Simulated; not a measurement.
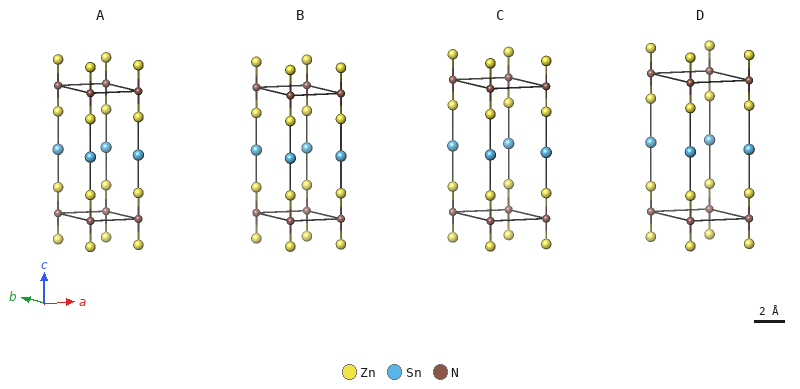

4 geometries from one relaxation of solid Zn₂SnN (a generated structure, set up in P6/mmm) (coarse preliminary run), in shuffled order. Style: ball-and-stick. Shown: the cell of the calculation, from a free direction.

Method: DFT PBE, scalar-relativistic, plane waves, PAW. (plane-wave cutoff 420 eV; k-point mesh 6 × 6 × 2; occupations gaussian; smearing width 0.1 eV; no spin polarisation; cell and atoms relaxed; force threshold 0.04 eV/Å; at most 70 steps)

### Order the frames from highest to lowest energy.

D, C, B, A. They are steps 0, 1, 3, 7, at +1.443 eV per cell of the calculation, +0.702 eV per cell of the calculation, +72.1 meV per cell of the calculation relative to the last. After 6 accepted moves (7 points after the start) the energy has fallen by 1.443 eV per cell of the calculation. The largest force component goes from 1.8 to 0.0036 eV/Å. Pressure: −4.08 GPa at the start and −0.15 GPa at the end. The SCF was repeated once at an unchanged geometry on a basis and grid sized afresh for the cell, which shifted the energy by 9.4 meV per cell of the calculation at most. The largest moves relative to the cell, 0.18 Å, are those of Zn atoms. Sn and N stay in place. Cell: a = b 4.033 → 3.298 Å (−18.2 %), c 9.519 → 8.804 Å (−7.5 %). Volume −38.2 %. Among the contacts that change: N–Zn 1.740 → 1.791 Å. The space group stays P6/mmm (No. 191).

Limits of the set-up: without a dispersion correction the spacing of layers or molecules that only dispersion holds together is unreliable.

Time and hardware: the PBE cell relaxation behind this (4 atoms in its input) needed 31 s of wall time on one thread of Arm Neoverse V2, with a peak memory of 0.4 GiB. Command: `dft run input.yaml --threads 1 --pin off --max-ram 2560MiB --backend cpu --events-out ev --progress --plain --runs-dir out`. The host was shared, so the time is rough. The program was a development build.
